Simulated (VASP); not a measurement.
Electronic-structure run, with input and output: GaN (part 2 of 3)

GaN (P6₃mc, 4 atoms in the cell); Kohn-Sham DFT of a periodic cell, PBEsol, spin-orbit coupling, VASP PAW PBE potentials, recommended, no spin polarisation (VASP 6.6.1); cutoff 520 eV, 9×9×4 k-mesh, Gaussian smearing of 0.03 eV. The structure was built on a prototype by a generator; it need not be a known phase.

Geometry of the input (Å; fractional positions):
```
3.1803  -0.0000  0.0000
-1.5901  2.7542  0.0000
0.0000  0.0000  5.1828
Ga 0.3333  0.6667  0.9992
Ga 0.6667  0.3333  0.4992
N  0.3333  0.6667  0.3758
N  0.6667  0.3333  0.8758
```

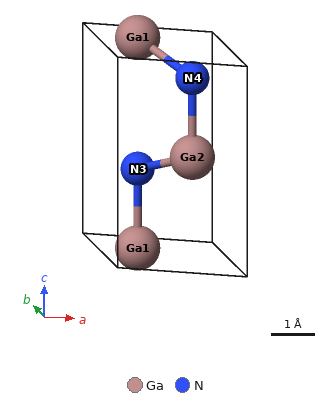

Figure 1. The structure (ball-and-stick view of the cell of the calculation, seen slightly off an axis; atoms are numbered from 1 in the order of the input).

## Parts of OUTCAR, continued
```
 Routine SETGRP: Setting up the symmetry group for a
 hexagonal supercell.

 Subroutine GETGRP returns: Found 12 space group operations
 (whereof  6 operations were pure point group operations)
 out of a pool of 24 trial point group operations.

The dynamic configuration has the point symmetry C_3v.
 The point group associated with its full space group is C_6v.

Analysis of structural, dynamic, and magnetic symmetry:
=====================================================================
 Subroutine PRICEL returns:
 Original cell was already a primitive cell.

 Routine SETGRP: Setting up the symmetry group for a
 hexagonal supercell.

 Subroutine GETGRP returns: Found 12 space group operations
 (whereof  6 operations were pure point group operations)
 out of a pool of 24 trial point group operations.

The overall configuration has the point symmetry C_3v.
 The point group associated with its full space group is C_6v.

 Subroutine INISYM returns: Found 12 space group operations
 (whereof  6 operations are pure point group operations),
 and found     1 'primitive' translations

----------------------------------------------------------------------------------------

                                     Primitive cell

  volume of cell :      45.3977

  direct lattice vectors                    reciprocal lattice vectors
     3.180297859  0.000000000  0.000000000     0.314435957  0.181539684  0.000000000
    -1.590148924  2.754218732  0.000000000     0.000000000  0.363079369  0.000000000
     0.000000000  0.000000000  5.182839601     0.000000000  0.000000000  0.192944424

  length of vectors
     3.180297859  3.180297852  5.182839601     0.363079368  0.363079369  0.192944424

  position of ions in fractional coordinates (direct lattice)
     0.333333330  0.666666670  0.999199507
     0.666666670  0.333333330  0.499199507
     0.333333330  0.666666670  0.375800493
     0.666666670  0.333333330  0.875800493

  ion indices of the primitive-cell ions
   primitive index   ion index
                 1           1
                 2           2
                 3           3
                 4           4

----------------------------------------------------------------------------------------

 KPOINTS: regular mesh

Automatic generation of k-mesh.
 Grid dimensions read from file:
 generate k-points for:    9    9    4

 Generating k-lattice:

  Cartesian coordinates                     Fractional coordinates (reciprocal lattice)
     0.034937329  0.020171076  0.000000000     0.111111111  0.000000000  0.000000000
     0.000000000  0.040342152  0.000000000     0.000000000  0.111111111  0.000000000
     0.000000000  0.000000000  0.048236106     0.000000000  0.000000000  0.250000000

  Length of vectors
     0.040342152  0.040342152  0.048236106

  Shift w.r.t. Gamma in fractional coordinates (k-lattice)
     0.000000000  0.000000000  0.000000000

 Subroutine IBZKPT returns following result:
 ===========================================

 Found     48 irreducible k-points:

 Following reciprocal coordinates:
            Coordinates               Weight
  0.000000  0.000000  0.000000      1.000000
  0.111111  0.000000  0.000000      6.000000
  0.222222  0.000000  0.000000      6.000000
  0.333333  0.000000  0.000000      6.000000
  0.444444  0.000000  0.000000      6.000000
  0.111111  0.111111  0.000000      6.000000
  0.222222  0.111111  0.000000     12.000000
  0.333333  0.111111  0.000000     12.000000
  0.444444  0.111111  0.000000      6.000000
  0.222222  0.222222  0.000000      6.000000
  0.333333  0.222222  0.000000     12.000000
  0.333333  0.333333  0.000000      2.000000
  0.000000  0.000000  0.250000      1.000000
  0.000000  0.000000 -0.250000      1.000000
  0.111111  0.000000  0.250000      6.000000
 -0.111111 -0.000000 -0.250000      6.000000
  0.222222  0.000000  0.250000      6.000000
 -0.222222 -0.000000 -0.250000      6.000000
  0.333333  0.000000  0.250000      6.000000
 -0.333333 -0.000000 -0.250000      6.000000
  0.444444  0.000000  0.250000      6.000000
 -0.444444 -0.000000 -0.250000      6.000000
  0.111111  0.111111  0.250000      6.000000
 -0.111111 -0.111111 -0.250000      6.000000
 [... further k-points ...]
   k-points           NKPTS =     48   k-points in BZ     NKDIM =     48   number of bands    NBANDS=     52
   number of dos      NEDOS =    301   number of ions     NIONS =      4
   total plane-waves  NPLWV =  23040
   dimension x,y,z NGX =    24 NGY =   24 NGZ =   40
   dimension x,y,z NGXF=    48 NGYF=   48 NGZF=   80
   ions per type =               2   2
   NGX,Y,Z   is equivalent  to a cutoff of  12.55, 12.55, 12.83 a.u.
   NGXF,Y,Z  is equivalent  to a cutoff of  25.09, 25.09, 25.66 a.u.
 SYSTEM =  unknown system
   PREC   = accura    normal or accurate (medium, high low for compatibility)
   ISTART =      0    job   : 0-new  1-cont  2-samecut
   ICHARG =      2    charge: 1-file 2-atom 10-const
   ISPIN  =      1    spin polarized calculation?
   LNONCOLLINEAR =      T non collinear calculations
   LSORBIT =      T    spin-orbit coupling
   LASPH  =      T    aspherical Exc in radial PAW
   ENCUT  =  520.0 eV  38.22 Ry    6.18 a.u.   5.91  5.91  9.64*2*pi/ulx,y,z
   NELM   =     80;   NELMIN=  2; NELMDL= -5     # of ELM steps
   EDIFF  = 0.1E-05   stopping-criterion for ELM
   LREAL  =      F    real-space projection
   EDIFFG = 0.1E-04   stopping-criterion for IOM
   NSW    =      0    number of steps for IOM
   IBRION =     -1    ionic relax: 0-MD 1-quasi-New 2-CG
   NFREE  =      0    steps in history (QN), initial steepest desc. (CG)
   ISIF   =      2    stress and relaxation
   ISYM   =      2    0-nonsym 1-usesym 2-fastsym
   POTIM  = 0.5000    time-step for ionic-motion
   TEBEG  =    0.0;   TEEND  =   0.0 temperature during run
   PSTRESS=    0.0 pullay stress
   NELECT =      36.0000    total number of electrons
   NUPDOWN=      -1.0000    fix difference up-down
   EMIN   =  10.00;   EMAX   =-10.00  energy-range for DOS
   EFERMI =   0.00;   METHOD = LEGACY
   ISMEAR =     0;   SIGMA  =   0.03  broadening in eV -4-tet -1-fermi 0-gaus
   EFERMI_NEDOS =   21; number of points for ismear=-14 and -15
   IALGO  =     38    algorithm
   IMIX   =      4    mixing-type and parameters
     AMIX     =   0.40;   BMIX     =  1.00
     AMIX_MAG =   1.60;   BMIX_MAG =  1.00
  volume/ion in A,a.u.               =      11.35        76.59
  Fermi-wavevector in a.u.,A,eV,Ry     =   1.515297  2.863495 31.240663  2.296124
  Thomas-Fermi vector in A             =   2.624839
   LORBIT       =     11    0 simple, 1 ext, 2 COOP (PROOUT), +10 PAW based schemes
   GGA     = PS    functional components
   LHFCALC =     F    Hartree Fock is set to
   AEXX    =    0.0000 exact exchange contribution
   IVDW    =     0    specifies the selected vdW correction
   LEPSILON=     F    determine dielectric tensor
   LRPA    =     F    only Hartree local field effects (RPA)
 Gauss-broadening in eV      SIGMA  =   0.03
  energy-cutoff  :      520.00
  volume of cell :       45.40
 maximum number of plane-waves:      2496
   NGX = 11   NGY = 11   NGZ = 19

 number of electron      35.9999996 magnetization       0.0000000      0.0000000      0.0000000

 number of electron      35.9999996 magnetization       0.0000000     -0.0000000      0.0000000

 number of electron      35.9999996 magnetization      -0.0000000      0.0000000     -0.0000000

 Free energy of the ion-electron system (eV)
  ---------------------------------------------------
  ext. energy  EPLUGINS =         0.00000000
  ---------------------------------------------------
  free energy    TOTEN  =       -26.27921640 eV

  energy without entropy =      -26.27921640  energy(sigma->0) =      -26.27921640

 E-fermi :   5.4323     XC(G=0): -11.9389     alpha+bet :-13.4902

 val. band max:        5.2600802537   @ k =   0.0000   0.0000   0.0000
 cond. band min:       7.1635481594   @ k =   0.0000   0.0000   0.0000
 fundamental gap:      1.9034679058
 Fermi energy:         5.4323342643

 k-point     1 :       0.0000    0.0000    0.0000
  band No.  band energies     occupation
      1     -10.7771      1.00000
      2     -10.7771      1.00000
      3      -9.8110      1.00000
      4      -9.8110      1.00000
      5      -8.3379      1.00000
      6      -8.3379      1.00000
      7      -8.3257      1.00000
      8      -8.3257      1.00000
      9      -8.2917      1.00000
     10      -8.2917      1.00000
     11      -7.9654      1.00000
     12      -7.9654      1.00000
     13      -7.9455      1.00000
     14      -7.9455      1.00000
     15      -7.8288      1.00000
     16      -7.8288      1.00000
     17      -7.7802      1.00000
     18      -7.7802      1.00000
     19      -7.7591      1.00000
     20      -7.7591      1.00000
     21      -7.6297      1.00000
     22      -7.6297      1.00000
     23      -6.5113      1.00000
     24      -6.5113      1.00000
     25      -1.9155      1.00000
     26      -1.9155      1.00000
     27       4.1942      1.00000
     28       4.1942      1.00000
     29       4.2182      1.00000
     30       4.2182      1.00000
     31       5.2114      1.00000
     32       5.2114      1.00000
     33       5.2554      1.00000
     34       5.2554      1.00000
     35       5.2601      1.00000
     36       5.2601      1.00000
     37       7.1635      0.00000
     38       7.1635      0.00000
     39       9.4830      0.00000
     40       9.4830      0.00000
     41      14.3811      0.00000
     42      14.3811      0.00000
     43      14.9630      0.00000
     44      14.9630      0.00000
     45      15.1885      0.00000
     46      15.1885      0.00000
     47      15.9287      0.00000
     48      15.9287      0.00000

 k-point     2 :       0.1111    0.0000    0.0000
  band No.  band energies     occupation
      1     -10.6532      1.00000
      2     -10.6527      1.00000
      3      -9.7963      1.00000
      4      -9.7610      1.00000
      5      -8.3332      1.00000
      6      -8.3199      1.00000
      7      -8.3031      1.00000
      8      -8.3026      1.00000
      9      -8.2700      1.00000
     10      -8.2693      1.00000
     11      -8.0106      1.00000
     12      -7.9504      1.00000
     13      -7.9351      1.00000
     14      -7.8815      1.00000
     15      -7.8304      1.00000
     16      -7.8268      1.00000
     17      -7.7797      1.00000
     18      -7.7714      1.00000
     19      -7.7528      1.00000
     20      -7.7511      1.00000
     21      -7.6408      1.00000
     22      -7.6368      1.00000
     23      -6.4652      1.00000
     24      -6.3913      1.00000
     25      -1.7397      1.00000
     26      -1.7344      1.00000
     27       3.3174      1.00000
     28       3.3363      1.00000
     29       3.9508      1.00000
     30       3.9520      1.00000
     31       4.2700      1.00000
     32       4.2800      1.00000
     33       5.0795      1.00000
     34       5.0950      1.00000
     35       5.1425      1.00000
     36       5.1479      1.00000
     37       8.0468      0.00000
     38       8.0532      0.00000
     39      10.1986      0.00000
     40      10.2137      0.00000
     41      13.9496      0.00000
     42      13.9623      0.00000
     43      14.3737      0.00000
     44      14.3915      0.00000
     45      15.3896      0.00000
     46      15.3954      0.00000
     47      15.9704      0.00000
     48      16.0055      0.00000

 k-point     3 :       0.2222    0.0000    0.0000
  band No.  band energies     occupation
      1     -10.3441      1.00000
      2     -10.3392      1.00000
      3      -9.7408      1.00000
      4      -9.6811      1.00000
      5      -8.3261      1.00000
      6      -8.2948      1.00000
      7      -8.2610      1.00000
      8      -8.2101      1.00000
      9      -8.1950      1.00000
     10      -8.1679      1.00000
     11      -8.0659      1.00000
     12      -7.9002      1.00000
     13      -7.8705      1.00000
     14      -7.8264      1.00000
     15      -7.8258      1.00000
     16      -7.7979      1.00000
     17      -7.7683      1.00000
     18      -7.7547      1.00000
     19      -7.7096      1.00000
     20      -7.7091      1.00000
     21      -7.6524      1.00000
     22      -7.6377      1.00000
     23      -6.2580      1.00000
     24      -6.1524      1.00000
     25      -1.2483      1.00000
     26      -1.2374      1.00000
     27       1.6016      1.00000
     28       1.6254      1.00000
     29       2.7383      1.00000
     30       2.7539      1.00000
     31       3.3868      1.00000
     32       3.3892      1.00000
     33       4.6653      1.00000
     34       4.6941      1.00000
     35       4.8372      1.00000
     36       4.8443      1.00000
     37       9.2512      0.00000
     38       9.2688      0.00000
     39      11.1129      0.00000
     40      11.1204      0.00000
     41      12.7803      0.00000
     42      12.7821      0.00000
     43      13.8002      0.00000
     44      13.8333      0.00000
     45      15.3296      0.00000
     46      15.4130      0.00000
     47      15.8805      0.00000
     48      15.8876      0.00000

 k-point     4 :       0.3333    0.0000    0.0000
  band No.  band energies     occupation
      1     -10.0256      1.00000
      2     -10.0104      1.00000
      3      -9.6880      1.00000
      4      -9.6270      1.00000
      5      -8.3154      1.00000
      6      -8.2874      1.00000
      7      -8.2228      1.00000
      8      -8.1536      1.00000
      9      -8.0946      1.00000
     10      -8.0851      1.00000
     11      -7.9753      1.00000
     12      -7.8817      1.00000
     13      -7.8252      1.00000
     14      -7.7962      1.00000
     15      -7.7857      1.00000
     16      -7.7686      1.00000
     17      -7.7398      1.00000
     18      -7.7131      1.00000
     19      -7.6771      1.00000
     20      -7.6327      1.00000
     21      -7.4525      1.00000
     22      -7.3718      1.00000
     23      -6.0110      1.00000
     24      -5.9103      1.00000
     25      -0.7782      1.00000
     26      -0.7719      1.00000
     27       0.2655      1.00000
     28       0.2972      1.00000
     29       1.3028      1.00000
     30       1.3181      1.00000
     31       2.8343      1.00000
     32       2.8367      1.00000
     33       3.9456      1.00000
     34       3.9821      1.00000
     35       4.4894      1.00000
     36       4.4952      1.00000
     37      10.0533      0.00000
     38      10.0878      0.00000
     39      10.9355      0.00000
     40      10.9461      0.00000
     41      11.8737      0.00000
     42      11.8830      0.00000
     43      13.6482      0.00000
     44      13.6665      0.00000
     45      15.4584      0.00000
     46      15.5183      0.00000
     47      15.8278      0.00000
     48      15.8283      0.00000
```

The PBEsol band structure with spin-orbit coupling behind this (4 atoms in its input) took 13 min of wall time on one MPI rank of Intel Xeon Platinum 8488C (Sapphire Rapids). Launch command: `mpirun -np 1 vasp_ncl > vasp.out`. The host was shared, so the time is rough.
